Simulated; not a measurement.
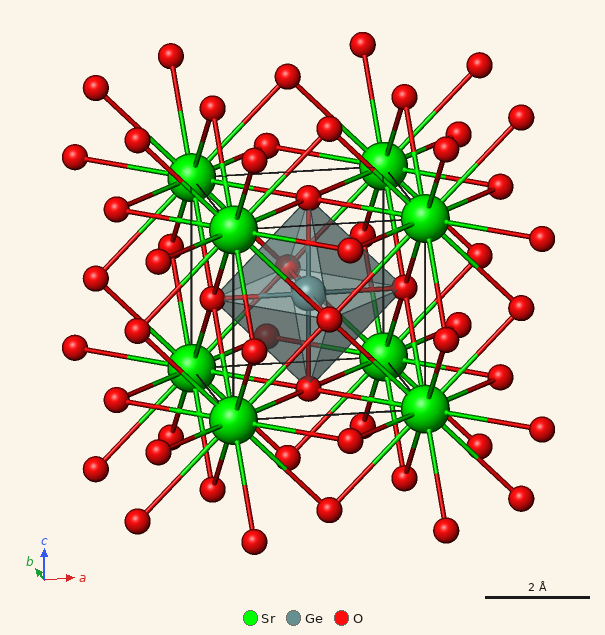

The figure gives a polyhedral picture of the atoms, viewed slightly off an axis. Atoms at the boundary of the simulation cell (the box) are drawn once for each face, edge or corner they touch. Some neighbours outside the box are added.

Full input:
```yaml
crystal:
  lattice:
    - [3.7838054986, 0.0, 0.0]
    - [0.0, 3.7838054986, 0.0]
    - [0.0, 0.0, 3.8173914357]
  atoms:
    - { symbol: Sr, position: [0.0, 0.0, 0.0] }
    - { symbol: Ge, position: [0.5, 0.5, 0.5] }
    - { symbol: O, position: [0.5, 0.5, 0.0] }
    - { symbol: O, position: [0.5, 0.0, 0.5] }
    - { symbol: O, position: [0.0, 0.5, 0.5] }
kpoints:
  mp_grid: { grid: [6, 6, 6] }
  band_path:
    path: [[0.0, 0.0, 0.0], [0.0, 0.5, 0.0], [0.5, 0.5, 0.0], [0.5, 0.5, 0.5]]
    npoints: 1
hamiltonian:
  xc: pbe
scf:
  occupations: { method: fermi_dirac, width: 0.02 }
  n_extra_bands: 5
output:
  forces: true
  stress: true
  eigenvalues: true
```
Run as:
```sh
dft run input.yaml --threads 4 --pin off --max-ram 4608MiB --backend cpu --events-out ev --progress --plain --runs-dir out
```

Level of theory and settings: DFT, PBE, plane waves, PAW, plane waves up to 420 eV, a 6×6×6 sampling of the Brillouin zone, Fermi-Dirac smearing of 0.02 eV, no spin polarisation.

### What does the calculation say: metal or gapped?

A semiconductor at this level, with a gap of 0.37 eV, indirect; the smallest direct gap is 1.15 eV.

### What pressure does the calculation give for this cell?

The computed pressure is 8.2 GPa (compressed: it would expand). The stress isn't hydrostatic: its largest component is 8.9 GPa in size.

The structure comes from a structure type filled with these elements by a generator (whether the compound takes this form wasn't checked). The cell was then strained or its atoms displaced on purpose. It went into a calculation with the program.

At this level of theory the cell isn't at rest (compressed, at 8 GPa), so its distances can differ from those at equilibrium, the more so the softer the solid.

The PBE single point behind this (5 atoms in its input) took 2.9 s on 4 threads of AMD EPYC (Zen 3), with a peak memory of 0.4 GiB. The host was shared, and the program was a development build.
